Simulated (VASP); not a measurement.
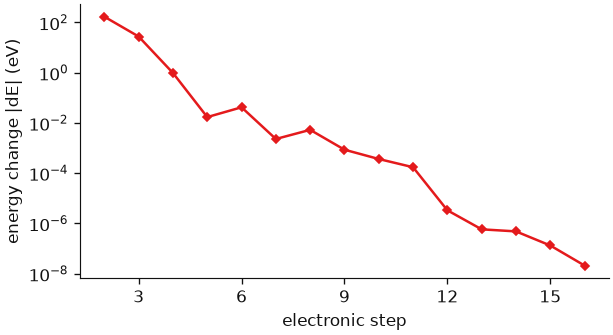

The plot shows the electronic steps of a calculation: energy change |dE|.

Ge (2 atoms in the cell), run with VASP.

INCAR
```
ENCUT = 520.000000
SIGMA = 0.020000
EDIFF = 1.00e-07
GGA = PE
PREC = Accurate
IBRION = -1
ISIF = 2
ISMEAR = -1
NBANDS = 21
NSW = 0
LASPH = .TRUE.
LCHARG = .FALSE.
LWAVE = .FALSE.
LREAL = .FALSE.
ISPIN = 2
MAGMOM = 0.5 0.5
NELM = 51
```

KPOINTS
```
KPOINTS created by Atomic Simulation Environment
0
Monkhorst-Pack
8 8 8
0 0 0
```

POSCAR
```
Ge
 1.0000000000000000
     0.0000000000000000    2.9503484526000001    2.9503484526000001
     2.9503484526000001    0.0000000000000000    2.9503484526000001
     2.9503484526000001    2.9503484526000001    0.0000000000000000
 Ge
   2
Cartesian
  0.0000000000000000  0.0000000000000000  0.0000000000000000
  1.4751742263000001  1.4751742263000001  1.4751742263000001
```

Was self-consistency reached?

Answer. Converged, in 16 steps. The energy change falls unevenly and jumps up by a factor of two or more twice on the way down.

The VASP run behind this (2 atoms in its input) took 2.1 min of wall time on one MPI rank of Intel Xeon Platinum 8488C. Launch command: `mpirun -np 1 vasp_std`. The host was shared with other jobs, which can slow a run.
